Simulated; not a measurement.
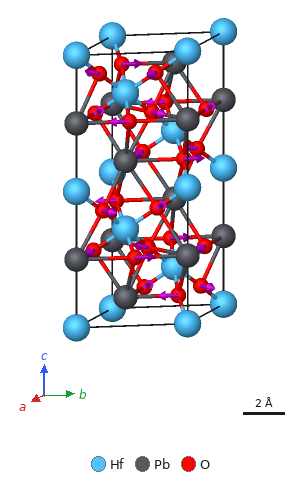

This is a relaxation of solid HfPbO3 (built on the rhombohedral perovskite type) (coarse preliminary run). The starting structure is drawn; purple arrows show the displacements (the part carried along by the change of the cell is left out), magnified 5 times.

Style: ball-and-stick. Shown: the conventional cell (3 times the calculation's cell), slightly off an axis. Lengths and directions refer to the drawn axes.

Case: rhombohedral perovskite type (R-3c, No. 167).

Level of theory: DFT PBEsol, scalar-relativistic, plane waves, PAW.

Input
```yaml
crystal:
  lattice:
    - [2.7939365263, 1.6130800055, 4.5523095142]
    - [-2.7939365263, 1.6130800055, 4.5523095142]
    - [0.0, -3.2261600111, 4.5523095142]
  atoms:
    - { symbol: Hf, position: [0.5, 0.5, 0.5] }
    - { symbol: Hf, position: [0.0, 0.0, 0.0] }
    - { symbol: Pb, position: [0.75, 0.75, 0.75] }
    - { symbol: Pb, position: [0.25, 0.25, 0.25] }
    - { symbol: O, position: [0.225, 0.275, 0.75] }
    - { symbol: O, position: [0.275, 0.75, 0.225] }
    - { symbol: O, position: [0.775, 0.725, 0.25] }
    - { symbol: O, position: [0.25, 0.775, 0.725] }
    - { symbol: O, position: [0.725, 0.25, 0.775] }
    - { symbol: O, position: [0.75, 0.225, 0.275] }
basis:
  ecutwfc: 420
kpoints:
  mp_grid: { grid: [6, 6, 6] }
hamiltonian:
  xc: pbesol
scf:
  occupations: { method: gaussian, width: 0.1 }
  lower_state_search: "off"
output:
  forces: true
  stress: true
  eigenvalues: true
relax:
  adjacent_minimum: "off"
  f_tol: 0.04
  max_steps: 70
  cell: { stress_tol: 0.4 }
```

Launched with:
```bash
dft run input.yaml --threads 1 --pin off --max-ram 2560MiB --backend cpu --events-out ev --progress --plain --runs-dir out
```

Question: What happened in the run?

Answer: After 5 accepted moves (7 points after the start) the energy has fallen by 154 meV per atom. The largest force component goes from 0.37 to 0.00032 eV/Å. The pressure goes from 28.69 to 0.11 GPa. The SCF was repeated twice at an unchanged geometry on a basis and grid sized afresh for the cell, which shifted the energy by 9.5 meV per atom at most. The largest moves relative to the cell, 0.22 Å, are those of O5, O6, O7, O8, O9 and O10. O9 goes along [−1 −1 0]. Pb and Hf stay in place. The volume changes by +11.8 %, with a = b 5.588 → 5.813 Å (+4.0 %), c 13.657 → 14.106 Å (+3.3 %). Some distances before and after: Pb3–O10 2.934 → 3.268 Å, Pb3–O7 2.793 → 2.911 Å, Pb3–O10 (another image) 2.654 → 2.545 Å, Hf1–O10 1.979 → 2.080 Å. Among the angles between lasting bonds that change: Hf1–O10–Hf2 171.9° → 160.0°, Hf1–O10–Pb3 94.0° → 100.0°. The space group stays R-3c (No. 167).

The PBEsol cell relaxation behind this (10 atoms in its input) took 70 s on one thread of Intel Xeon 6975P-C (Granite Rapids), with a peak memory of 0.63 GiB. The host was shared, so the time is rough. The program was a development build.
